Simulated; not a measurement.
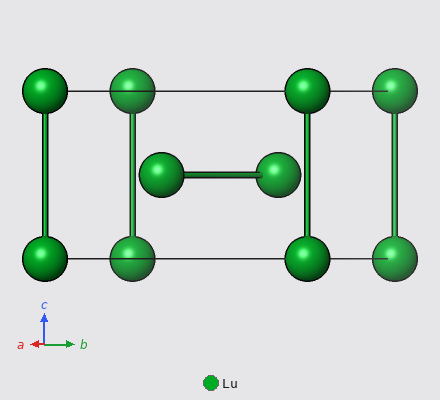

The structure, seen along [310]; the drawing may span several cells.

Given this structure, the input geometry of an electronic-structure calculation (not necessarily at equilibrium); the starting structure was generated, so it need not be a known form of this composition, written in its standard cell:

```cif
data_structure
_symmetry_space_group_name_H-M 'P6/mmm'
_symmetry_Int_Tables_number 191
_cell_length_a 5.3243
_cell_length_b 5.3243
_cell_length_c 3.3440
_cell_angle_alpha 90.000
_cell_angle_beta 90.000
_cell_angle_gamma 120.000
_cell_volume 82.10
loop_
_atom_site_label
_atom_site_type_symbol
_atom_site_symmetry_multiplicity
_atom_site_Wyckoff_symbol
_atom_site_fract_x
_atom_site_fract_y
_atom_site_fract_z
_atom_site_occupancy
Lu1 Lu 1 a 0.00000 0.00000 0.00000 1
Lu2 Lu 2 d 0.33333 0.66667 0.50000 1
```

Predict the [310] zone-axis pattern (200 kV, kinematic, B = 0.3 Å²).

Answer. The spots form a rectangular net whose two shortest vectors correspond to d = 3.34 Å and 1.74 Å, 90.0° apart. They are 0 0 1 and 1 -3 0 (itself too weak to see). The pattern has symmetry 2mm. Reflections such as 1 -3 0, 1 -3 -2, 1 -3 2 are allowed by the space group alone, but for these atoms absent or too weak to see.

Strongest reflections with d > 0.80 Å, one of each family (|F|² from tabulated Gaussian fits of the electron scattering factors, times a small damping for the curvature of the Ewald sphere):

```csv
hkl,d (Å),I (strongest = 100)
0 0 2,1.672,100
1 -3 1,1.545,38
0 0 1,3.344,33
0 0 4,0.836,19
1 -3 3,0.939,12
2 -6 1,0.843,9
```

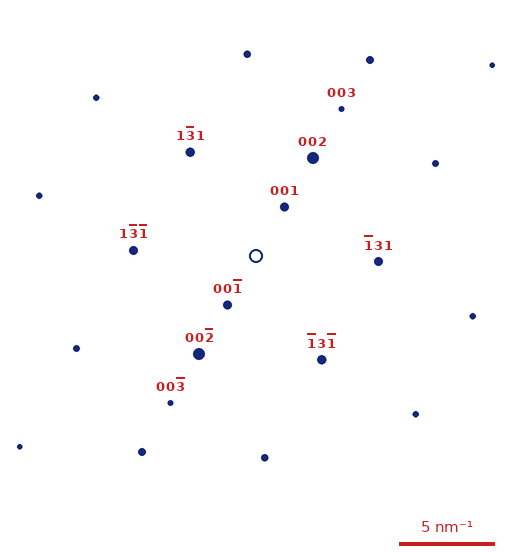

Calculated pattern, seen from the source side with [310] pointing towards the source.

Run time: the run behind this (3 atoms in its input) needed 11 s (wall time) on 2 threads of Arm Neoverse V2. The host was shared with other jobs. The program was a development build.
